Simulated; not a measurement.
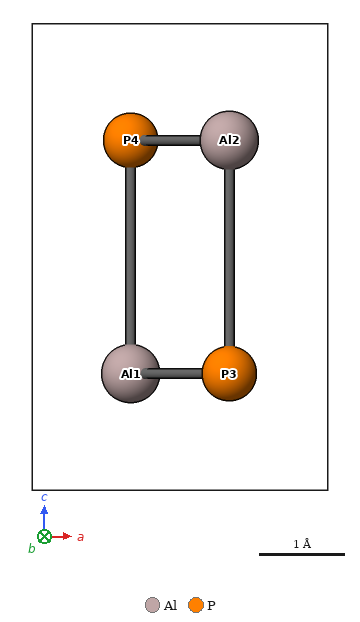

Figure 1. The structure as given in the input (ball-and-stick view of the cell of the calculation, along the b axis; atoms are numbered from 1 in the order of the input). Near neighbours in the crystal (not all of them lie inside the picture): Al has 5 P at 2.34 to 2.77 Å; P has 5 Al at 2.34 to 2.77 Å.

**Two runs on AlP**

System: AlP (P6₃/mmc, 4 atoms in the cell).
Method of the first run: DFT, r2SCAN, plane waves, PAW, no spin polarisation.

The structure was built on a prototype by a generator. The geometry comes from this level: r2SCAN. Text and figures count atoms from 1; the logs count them from 0 in places.

**Input file, the first run**
```yaml
crystal:
  lattice:
    - [4.0487832646, 0.0, 0.0]
    - [-2.0243916323, 3.5063491615, 0.0]
    - [0.0, 0.0, 5.5300300817]
  atoms:
    - { symbol: Al, position: [0.3333333333, 0.6666666667, 0.25] }
    - { symbol: Al, position: [0.6666666667, 0.3333333333, 0.75] }
    - { symbol: P, position: [0.6666666667, 0.3333333333, 0.25] }
    - { symbol: P, position: [0.3333333333, 0.6666666667, 0.75] }
kpoints:
  mp_grid: { grid: [12, 12, 6] }
  band_path:
    path:
      - [0.0, 0.0, 0.0]
      - [0.5, 0.0, 0.0]
      - [0.3333333333, 0.3333333333, 0.0]
      - [0.0, 0.0, 0.5]
      - [0.5, 0.0, 0.5]
      - [0.3333333333, 0.3333333333, 0.5]
      - [0.0666666667, 0.0666666667, 0.0]
      - [0.0, 0.0, 0.2]
    npoints: 1
hamiltonian:
  xc: r2scan
scf:
  occupations: { method: fermi_dirac, width: 0.02 }
  n_extra_bands: 5
output:
  forces: true
  stress: true
  eigenvalues: true
```

Command:
```bash
dft run input.yaml --threads 2 --pin off --max-ram 2211MiB --backend cpu --events-out ev --progress --plain --runs-dir out
```

Hardware: 2 threads of an x86-64 CPU, shared host.

**Output, shortened to warnings, some set-up lines, iterations and results (the first run)**
```
Basis set: ecut = 500 eV, 2019 PW (Γ), exchange–correlation on 120×120×180 points (64 copies of the dense FFT grid, shifted against one another)
Symmetry: 24 space group operations
k-points: 76 of 864
Initial density: superposition of atomic densities (neutral atoms: chi_scale 0, normalization atom), corrected by the library's trained network
[...]
SCF iter   1: F=—  HF=-2600.782798 eV  |F-HF|=—  |Δ(HF+E_count)|=         —  Δρ=3.79e-3  dr2=1.40e-2  dr2_τ=2.55e-2  ethr=1.77e-3  ⟨swp⟩=8.0  Hψ=8132  notcnv=0
SCF iter   2: F=—  HF=-2600.854002 eV  |F-HF|=—  |Δ(HF+E_count)|=   7.12e-2  Δρ=2.31e-3  dr2=3.84e-3  dr2_τ=7.35e-5  ethr=8.75e-5  ⟨swp⟩=3.1  Hψ=2794  notcnv=0  defer=62
SCF iter   3: F=—  HF=-2600.854372 eV  |F-HF|=—  |Δ(HF+E_count)|=   3.70e-4  Δρ=2.41e-4  dr2=5.62e-5  dr2_τ=3.46e-6  ethr=2.40e-5  ⟨swp⟩=2.4  Hψ=1745  notcnv=0  defer=62
SCF iter   4: F=—  HF=-2600.854470 eV  |F-HF|=—  |Δ(HF+E_count)|=   9.83e-5  Δρ=4.75e-5  dr2=1.17e-6  dr2_τ=4.62e-8  ethr=3.51e-7  ⟨swp⟩=2.2  Hψ=1572  notcnv=0  defer=62
SCF iter   5: F=—  HF=-2600.854472 eV  |F-HF|=—  |Δ(HF+E_count)|=   2.43e-6  Δρ=1.18e-5  dr2=1.37e-7  dr2_τ=1.63e-9  ethr=7.34e-9  ⟨swp⟩=2.5  Hψ=1610  notcnv=0  defer=62
SCF iter   6: F=-2600.854472 eV  HF=-2600.854472 eV  |F-HF|=4.95e-9  |Δ(HF+E_count)|=   5.74e-8  Δρ=2.42e-6  dr2=4.29e-9  dr2_τ=7.57e-11  ethr=6.25e-10  ⟨swp⟩=9.9  Hψ=5746  …
SCF 1 converged in 6 iterations: F = -2600.854472 eV  dr2 = 4.29e-9
NSCF: frozen V_eff on 8 k-points
SCF converged after 6 iterations
Free energy (F): -2600.854472 eV
Harris-Foulkes:  -2600.854472 eV  (|F-HF|=4.95e-9)
Internal energy: -2600.853966 eV  (E = F + TS)
E sigma→0 (E₀):  -2600.854219 eV
Entropy (-TS):   -0.000506 eV (-0.127 meV/atom)
Fermi energy:    6.506387 eV
--- Per-component energies (eV) ---
  E_band       = 11.790213
  E_kinetic    = 188.837891
  E_local      = -153.607229  (includes V_loc(G=0)·N_el)
  E_nonlocal   = 85.954717
  E_hartree    = 49.249305
  E_xc         = -191.396951
  E_vxc        = -193.897737  (∫ρ·V_xc dr)
  E_paw        = -2097.772546  (= ΣΔE_a)
  E_vpaw       = -22.355343  (= ΣTr[D̂ρ^β])
  E_aug_tail   = -0.000000  (compensation charges beyond the density's cutoff)
  E_vtau       = 8.358773  (kinetic-family band-sum trace: ∫τ·v_τ [+ j·A + Jᵃ·Aᵃ] dr)
  E_ewald      = -481.817253
  E_core_change = -0.301900  (= ΣΔE_core)
  E_smearing   = -0.000506  (= −TS)
  E_closure    = 0.000000  (closes the sum)
  Σ components = -2600.854472   (vs F -2600.854472, Δ=0.00e0)
--- Forces (eV/Å), atoms counted from 1 ---
  atom   1  Al     0.00000000    -0.00000000     0.00000000
  atom   2  Al     0.00000000     0.00000000     0.00000000
  atom   3  P     -0.00000000    -0.00000000     0.00000000
  atom   4  P     -0.00000000     0.00000000     0.00000000
  max |Σ_I F_I| component: 2.78e-17 eV/Å
--- Stress (GPa, compression-positive) ---
       -0.012977       0.000000       0.000000
        0.000000      -0.012977       0.000000
        0.000000       0.000000       0.088576
  P = ⅓ Tr σ = 0.0209 GPa (0.209 kbar)
```

For the second run the input was changed thus:
```diff
-  xc: r2scan
+  xc: lda
```

Predict how the results change.

The total energies belong to different methods, so their difference says nothing on which is more stable or more accurate. The pressure goes from 0.02 to −2.02 GPa. The functional changes from r2SCAN to LDA. The number of SCF iterations is the same. The default cutoff goes from 500 to 420 eV with the change. The plane waves at Γ go from 2019 to 1519.

**Output, shortened to warnings, some set-up lines, iterations and results (the second run)**
```
Basis set: ecut = 420 eV, 1519 PW (Γ)
Symmetry: 24 space group operations
k-points: 76 of 864
Initial density: superposition of atomic densities (neutral atoms: chi_scale 0, normalization atom), corrected by the library's trained network
[...]
SCF iter   1: F=—  HF=-2479.010251 eV  |F-HF|=—  |Δ(HF+E_count)|=         —  Δρ=4.21e-3  dr2=1.14e-2  ethr=1.77e-3  ⟨swp⟩=8.2  Hψ=8065  notcnv=0
SCF iter   2: F=—  HF=-2479.006560 eV  |F-HF|=—  |Δ(HF+E_count)|=   3.69e-3  Δρ=1.89e-3  dr2=1.73e-3  ethr=7.13e-5  ⟨swp⟩=2.6  Hψ=2228  notcnv=0  defer=56
SCF iter   3: F=—  HF=-2479.006093 eV  |F-HF|=—  |Δ(HF+E_count)|=   4.67e-4  Δρ=3.57e-4  dr2=1.34e-4  ethr=1.08e-5  ⟨swp⟩=2.8  Hψ=1665  notcnv=0  defer=56
SCF iter   4: F=—  HF=-2479.006060 eV  |F-HF|=—  |Δ(HF+E_count)|=   3.35e-5  Δρ=7.34e-5  dr2=3.03e-6  ethr=8.37e-7  ⟨swp⟩=2.2  Hψ=1433  notcnv=0  defer=56
SCF iter   5: F=—  HF=-2479.006061 eV  |F-HF|=—  |Δ(HF+E_count)|=   9.60e-7  Δρ=8.28e-6  dr2=4.13e-8  ethr=1.89e-8  ⟨swp⟩=2.6  Hψ=1661  notcnv=0  defer=56
SCF iter   6: F=-2479.006061 eV  HF=-2479.006061 eV  |F-HF|=3.18e-10  |Δ(HF+E_count)|=  2.10e-10  Δρ=1.52e-6  dr2=7.36e-10  ethr=2.58e-10  ⟨swp⟩=6.5  Hψ=5573  notcnv=0
SCF 1 converged in 6 iterations: F = -2479.006061 eV  dr2 = 7.36e-10
NSCF: frozen V_eff on 8 k-points
SCF converged after 6 iterations
Free energy (F): -2479.006061 eV
Harris-Foulkes:  -2479.006061 eV  (|F-HF|=3.18e-10)
Internal energy: -2479.004982 eV  (E = F + TS)
E sigma→0 (E₀):  -2479.005521 eV
Entropy (-TS):   -0.001079 eV (-0.270 meV/atom)
Fermi energy:    6.182802 eV
--- Per-component energies (eV) ---
  E_band       = 13.342480
  E_kinetic    = 188.430759
  E_local      = -158.548684  (includes V_loc(G=0)·N_el)
  E_nonlocal   = 92.490188
  E_hartree    = 48.225360
  E_xc         = -201.478918
  E_vxc        = -180.959809  (∫ρ·V_xc dr)
  E_paw        = -1966.652569  (= ΣΔE_a)
  E_vpaw       = -24.520611  (= ΣTr[D̂ρ^β])
  E_aug_tail   = -0.000001  (compensation charges beyond the density's cutoff)
  E_ewald      = -481.817253
  E_core_change = 0.346136  (= ΣΔE_core)
  E_smearing   = -0.001079  (= −TS)
  E_closure    = -0.000000  (closes the sum)
  Σ components = -2479.006061   (vs F -2479.006061, Δ=0.00e0)
--- Forces (eV/Å), atoms counted from 1 ---
  atom   1  Al     0.00000000    -0.00000000     0.00000000
  atom   2  Al     0.00000000     0.00000000     0.00000000
  atom   3  P     -0.00000000    -0.00000000     0.00000000
  atom   4  P      0.00000000     0.00000000     0.00000000
  max |Σ_I F_I| component: 1.85e-17 eV/Å
--- Stress (GPa, compression-positive) ---
       -1.561367      -0.000000       0.000000
        0.000000      -1.561367       0.000000
        0.000000       0.000000      -2.930670
  P = ⅓ Tr σ = -2.0178 GPa (-20.178 kbar)
```

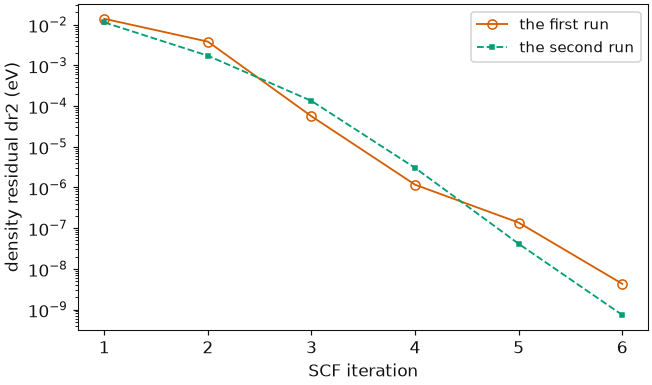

Figure 2. Convergence of the two runs: density residual dr2 against the SCF iteration. The first run takes 6 iterations in all, and the second run takes 6.

**The two runs side by side**

```csv
quantity,the first run,the second run
outcome,converged,converged
free energy per atom (eV),−650.2136,−619.7515
gap on the mesh (eV),0.00,0.00
pressure (GPa),0.02,−2.02
largest force (eV/Å),0.000,0.000
SCF iterations,6,6
irreducible k-points,76,76
plane waves at Γ,2019,1519
wall time (shared host),25 s,10 s
```
